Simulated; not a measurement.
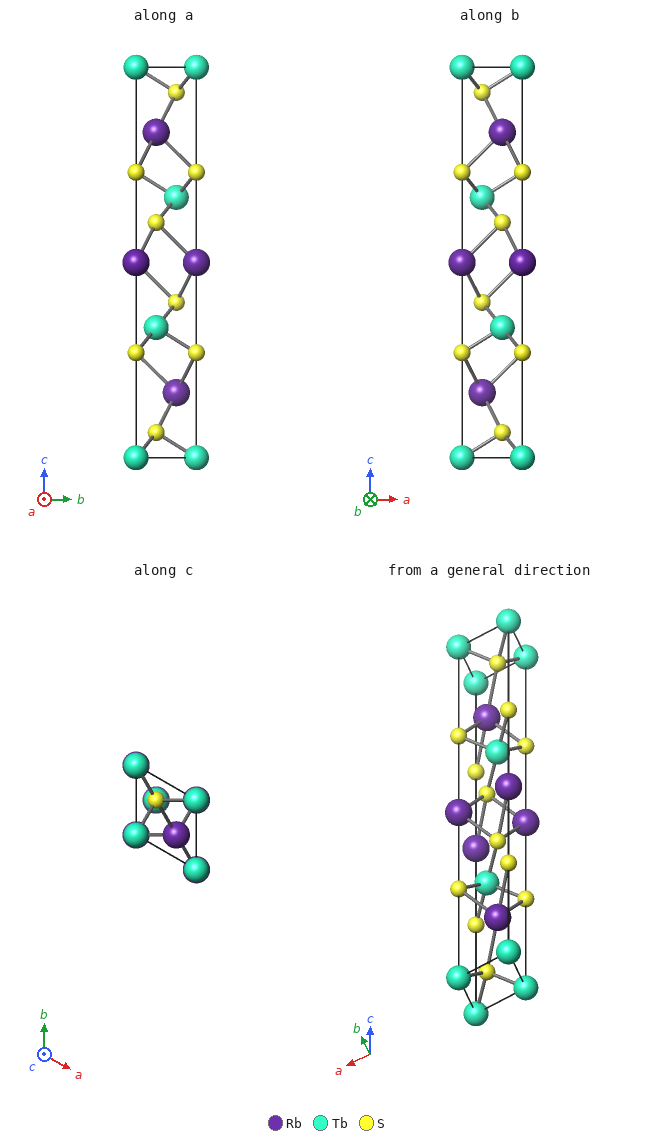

Shown here is a ball-and-stick view of the crystal, taken along the a axis, along the b axis, along the c axis and from a general direction. Lines trace the edges of the conventional unit cell.

**Formula?**

RbTbS2. The cell holds 3 Rb, 3 Tb, 6 S, counting shared atoms by their share.

**To which lattice type does it belong?**

Rhombohedral (trigonal R) lattice; the crystal system is trigonal.

**Give the space group.**

R-3m (No. 166), with Rb on 3b, Tb on 3a and S on 6c.

**Which textbook structure type do you recognise?**

Α-NaFeO₂ type.

It goes back to a structure type known for this compound. Earlier steps of the study may have refined or changed the cell and positions. A calculation with the program used it as input.

Time and hardware: the run behind this (4 atoms in its input, 3 SCF iterations) took 77 s of wall time on 4 threads (processor not recorded). The program was a development build.
